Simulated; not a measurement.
**CdS: a changed input and its effect**

System: CdS (Fm-3m, 2 atoms in the cell).
Method of run 1: DFT, r2SCAN, plane waves, PAW, no spin polarisation.

The structure was built on a prototype by a generator. The geometry comes from this level: r2SCAN (a point of a series of strains). Text and figures count atoms from 1; the logs count them from 0 in places.

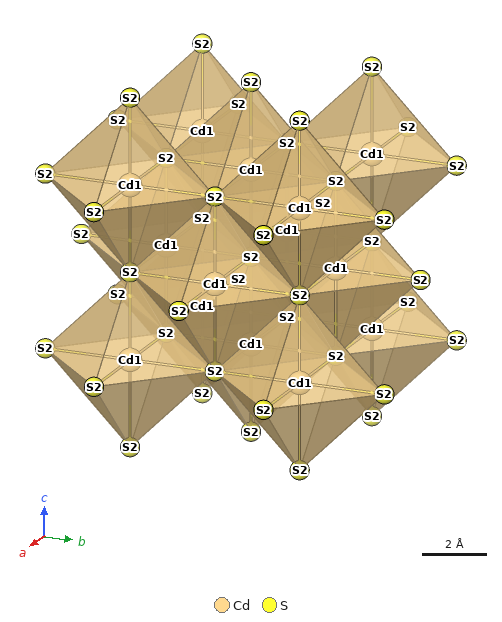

**Figure 1.** The structure as given in the input (polyhedral view of the cell 4 times as large as that of the calculation, set on its symmetry axes, seen at an oblique angle; polyhedra are completed across the faces of the cell; atoms are numbered from 1 in the order of the input).

### Input, run 1
```yaml
crystal:
  lattice:
    - [0.0, 2.8898377816, 2.8898377816]
    - [2.8898377816, 0.0, 2.8898377816]
    - [2.8898377816, 2.8898377816, 0.0]
  atoms:
    - { symbol: Cd, position: [0.0, 0.0, 0.0] }
    - { symbol: S, position: [0.5, 0.5, 0.5] }
kpoints:
  mp_grid: { grid: [8, 8, 8] }
  band_path:
    path:
      - [0.0, 0.0, 0.0]
      - [0.5, 0.0, 0.5]
      - [0.625, 0.25, 0.625]
      - [0.375, 0.375, 0.75]
      - [0.5, 0.5, 0.5]
      - [0.5, 0.25, 0.75]
    npoints: 1
hamiltonian:
  xc: r2scan
scf:
  occupations: { method: fixed }
  n_extra_bands: 4
output:
  forces: true
  stress: true
  eigenvalues: true
```

Hardware: 4 threads of an Arm (aarch64) CPU, shared host.

### Output, shortened to warnings, some set-up lines, iterations and results (run 1)
```
Basis set: ecut = 500 eV, 1243 PW (Γ), exchange–correlation on 120×120×120 points (64 copies of the dense FFT grid, shifted against one another)
Symmetry: 48 space group operations
k-points: 29 of 512
Initial density: superposition of atomic densities (neutral atoms: chi_scale 0, normalization atom), corrected by the library's trained network
[...]
SCF iter   1: F=—  HF=-9175.173900 eV  |F-HF|=—  |Δ(HF+E_count)|=         —  Δρ=6.92e-3  dr2=1.39e-2  dr2_τ=1.56e-2  ethr=1.77e-3  ⟨swp⟩=4.7  Hψ=2072  notcnv=0  defer=56
SCF iter   2: F=—  HF=-9175.181476 eV  |F-HF|=—  |Δ(HF+E_count)|=   7.58e-3  Δρ=3.39e-3  dr2=2.48e-3  dr2_τ=5.46e-4  ethr=5.33e-5  ⟨swp⟩=2.4  Hψ=949  notcnv=0  defer=56
SCF iter   3: F=—  HF=-9175.182638 eV  |F-HF|=—  |Δ(HF+E_count)|=   1.16e-3  Δρ=9.07e-4  dr2=5.17e-4  dr2_τ=5.11e-5  ethr=9.54e-6  ⟨swp⟩=2.7  Hψ=680  notcnv=0  defer=56
SCF iter   4: F=—  HF=-9175.182573 eV  |F-HF|=—  |Δ(HF+E_count)|=   6.51e-5  Δρ=1.78e-4  dr2=1.17e-5  dr2_τ=7.83e-7  ethr=1.99e-6  ⟨swp⟩=2.0  Hψ=790  notcnv=0  defer=56
SCF iter   5: F=—  HF=-9175.182550 eV  |F-HF|=—  |Δ(HF+E_count)|=   2.33e-5  Δρ=4.32e-5  dr2=4.15e-7  dr2_τ=4.85e-8  ethr=4.48e-8  ⟨swp⟩=2.7  Hψ=857  notcnv=0  defer=3
SCF iter   6: F=—  HF=-9175.182550 eV  |F-HF|=—  |Δ(HF+E_count)|=   6.12e-7  Δρ=1.41e-5  dr2=1.05e-7  dr2_τ=1.20e-8  ethr=3.85e-10  ⟨swp⟩=7.0  Hψ=2355  notcnv=0
SCF iter   7: F=-9175.182550 eV  HF=-9175.182550 eV  |F-HF|=1.09e-10  |Δ(HF+E_count)|=   1.01e-7  Δρ=3.46e-6  dr2=6.16e-9  dr2_τ=2.09e-10  ethr=3.85e-10  ⟨swp⟩=5.0  Hψ=2114  …
SCF 1 converged in 7 iterations: F = -9175.182550 eV  dr2 = 6.16e-9
NSCF: frozen V_eff on 6 k-points
SCF converged after 7 iterations
Free energy (F): -9175.182550 eV
Harris-Foulkes:  -9175.182550 eV  (|F-HF|=1.09e-10)
Internal energy: -9175.182550 eV  (E = F + TS)
E sigma→0 (E₀):  -9175.182550 eV
Fermi energy:    6.974316 eV
--- Per-component energies (eV) ---
  E_band       = -524.711228
  E_kinetic    = 607.896044
  E_local      = -3798.860629  (includes V_loc(G=0)·N_el)
  E_nonlocal   = 64.152502
  E_hartree    = 1743.205245
  E_xc         = -257.780262
  E_vxc        = -336.720033  (∫ρ·V_xc dr)
  E_paw        = -4717.139890  (= ΣΔE_a)
  E_vpaw       = -568.951682  (= ΣTr[D̂ρ^β])
  E_aug_tail   = 0.000007  (compensation charges beyond the density's cutoff)
  E_vtau       = 21.367123  (kinetic-family band-sum trace: ∫τ·v_τ [+ j·A + Jᵃ·Aᵃ] dr)
  E_ewald      = -2815.981030
  E_core_change = -0.674537  (= ΣΔE_core)
  E_smearing   = -0.000000  (= −TS)
  E_closure    = -0.000000  (closes the sum)
  Σ components = -9175.182550   (vs F -9175.182550, Δ=0.00e0)
--- Forces (eV/Å), atoms counted from 1 ---
  atom   1  Cd    -0.00000000     0.00000000    -0.00000000
  atom   2  S      0.00000000     0.00000000     0.00000000
  max |Σ_I F_I| component: 3.55e-30 eV/Å
--- Stress (GPa, compression-positive) ---
       -9.582492      -0.000000      -0.000000
       -0.000000      -9.582492      -0.000000
       -0.000000      -0.000000      -9.582492
  P = ⅓ Tr σ = -9.5825 GPa (-95.825 kbar)
```

The input of run 2 differs as follows (lines with − go, lines with + come):
```diff
-  xc: r2scan
+  xc: pbe
-  occupations: { method: fixed }
+  occupations: { method: fermi_dirac, width: 0.02 }
```

What does this change do to the results?

The total energies belong to different methods, so their difference says nothing on which is more stable or more accurate. The gap on the mesh goes from 0.67 to 0.20 eV. The pressure goes from −9.58 to −7.62 GPa. The functional changes from r2SCAN to PBE. The SCF takes 6 iterations against 7. The default cutoff goes from 500 to 420 eV with the change. The plane waves at Γ go from 1243 to 941.

### Output, shortened to warnings, some set-up lines, iterations and results (run 2)
```
Basis set: ecut = 420 eV, 941 PW (Γ), exchange–correlation on 60×60×60 points (8 copies of the dense FFT grid, shifted against one another)
Symmetry: 48 space group operations
k-points: 29 of 512
Initial density: superposition of atomic densities (neutral atoms: chi_scale 0, normalization atom), corrected by the library's trained network
[...]
SCF iter   1: F=—  HF=-9157.370606 eV  |F-HF|=—  |Δ(HF+E_count)|=         —  Δρ=6.96e-4  dr2=2.90e-4  ethr=1.77e-3  ⟨swp⟩=5.0  Hψ=2393  notcnv=0
SCF iter   2: F=—  HF=-9157.371477 eV  |F-HF|=—  |Δ(HF+E_count)|=   8.71e-4  Δρ=3.93e-4  dr2=8.79e-5  ethr=1.12e-6  ⟨swp⟩=3.1  Hψ=1266  notcnv=0
SCF iter   3: F=—  HF=-9157.371512 eV  |F-HF|=—  |Δ(HF+E_count)|=   3.46e-5  Δρ=1.71e-4  dr2=1.66e-5  ethr=3.38e-7  ⟨swp⟩=2.0  Hψ=754  notcnv=0
SCF iter   4: F=—  HF=-9157.371525 eV  |F-HF|=—  |Δ(HF+E_count)|=   1.33e-5  Δρ=4.37e-5  dr2=9.03e-7  ethr=6.39e-8  ⟨swp⟩=2.0  Hψ=705  notcnv=0
SCF iter   5: F=-9157.371526 eV  HF=-9157.371526 eV  |F-HF|=3.42e-8  |Δ(HF+E_count)|=   5.29e-7  Δρ=1.30e-5  dr2=4.74e-8  ethr=3.47e-9  ⟨swp⟩=2.3  Hψ=685  notcnv=0
SCF iter   6: F=-9157.371526 eV  HF=-9157.371526 eV  |F-HF|=8.03e-9  |Δ(HF+E_count)|=   6.04e-8  Δρ=3.67e-6  dr2=1.15e-8  ethr=1.82e-10  ⟨swp⟩=2.0  Hψ=1742  notcnv=0
SCF 1 converged in 6 iterations: F = -9157.371526 eV  dr2 = 1.15e-8
NSCF: frozen V_eff on 6 k-points
SCF converged after 6 iterations
Free energy (F): -9157.371526 eV
Harris-Foulkes:  -9157.371526 eV  (|F-HF|=8.03e-9)
Internal energy: -9157.371468 eV  (E = F + TS)
E sigma→0 (E₀):  -9157.371497 eV
Entropy (-TS):   -0.000057 eV (-0.029 meV/atom)
Fermi energy:    7.338541 eV
--- Per-component energies (eV) ---
  E_band       = -497.216301
  E_kinetic    = 607.549687
  E_local      = -3796.663825  (includes V_loc(G=0)·N_el)
  E_nonlocal   = 63.085305
  E_hartree    = 1741.119769
  E_xc         = -271.566412
  E_vxc        = -305.976800  (∫ρ·V_xc dr)
  E_paw        = -4684.914978  (= ΣΔE_a)
  E_vpaw       = -547.446906  (= ΣTr[D̂ρ^β])
  E_aug_tail   = 0.000014  (compensation charges beyond the density's cutoff)
  E_ewald      = -2815.981030
  E_smearing   = -0.000057  (= −TS)
  E_closure    = -0.000000  (closes the sum)
  Σ components = -9157.371526   (vs F -9157.371526, Δ=0.00e0)
--- Forces (eV/Å), atoms counted from 1 ---
  atom   1  Cd    -0.00000000     0.00000000     0.00000000
  atom   2  S      0.00000000    -0.00000000    -0.00000000
  max |Σ_I F_I| component: 6.57e-30 eV/Å
--- Stress (GPa, compression-positive) ---
       -7.619787       0.000000       0.000000
        0.000000      -7.619787       0.000000
        0.000000      -0.000000      -7.619787
  P = ⅓ Tr σ = -7.6198 GPa (-76.198 kbar)
```

### The two runs side by side

```csv
quantity,run 1,run 2
outcome,converged,converged
free energy per atom (eV),−4587.5913,−4578.6858
gap on the mesh (eV),0.67,0.20
pressure (GPa),−9.58,−7.62
largest force (eV/Å),0.000,0.000
SCF iterations,7,6
irreducible k-points,29,29
plane waves at Γ,1243,941
wall time (shared host),1.5 s,0.61 s
```

For run 1: The cell is under a tension of 9.6 GPa at this level, so it is not at its volume of zero pressure. For run 2: The cell is under a tension of 7.6 GPa at this level, so it is not at its volume of zero pressure.
